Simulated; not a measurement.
System: Ga (space group P6/mmm).

How it was computed, with an electronic-structure code: plane-wave DFT, scalar-relativistic PAW made under PBE with cores redone for the functional, no dispersion; the given relaxed cell is scaled uniformly, energy at zero smearing counts from the unscaled cell, pressure at the given Fermi-Dirac smearing is positive in compression. All runs: no spin polarisation.

- smearing width: 0.1 eV
- k mesh: 9×9×12

Settings that differ: r2SCAN: wave cutoff 500 eV; PBE: wave cutoff 420 eV; V(given) differs: r2SCAN 18.31 Å³/atom, PBE 19.30 Å³/atom.

Describe the result: the pressure against V/V(given), with one curve for each functional. The cases: r2SCAN; PBE.

The fitted equilibrium volumes, smallest first, are r2SCAN 18.30, PBE 19.36 Å³/atom. The fitted bulk moduli, smallest first, are PBE 45.9, r2SCAN 55.9 GPa. For r2SCAN, the pressure falls from 9.93 GPa at V/V(given) 0.88 to −4.71 GPa at 1.12, and changes sign near 1.00. For PBE, the pressure falls from 8.38 GPa at V/V(given) 0.88 to −3.84 GPa at 1.12, and changes sign near 1.00.

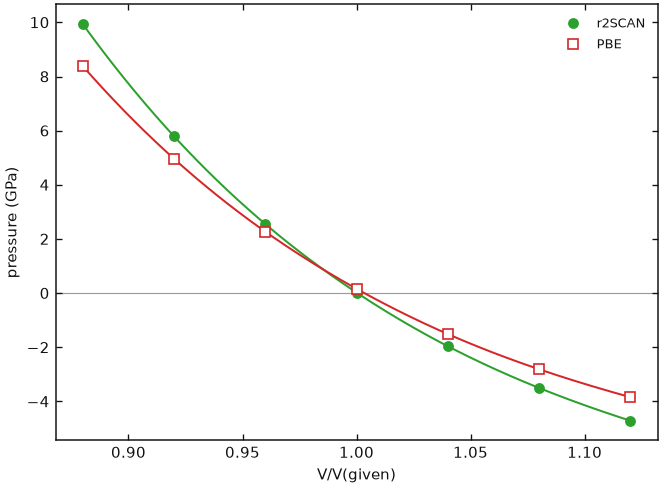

Wall-clock times with 3 atoms in the input: PBE equation of state (7 runs), 5.8 to 11 s each; r2SCAN equation of state (7 runs), 15 to 26 s each. They ran on one thread of Intel Xeon Platinum 8259CL (Skylake/Cascade Lake). The times give a sense of scale, and aren't a controlled comparison. The hosts were shared, and the program was a development build.
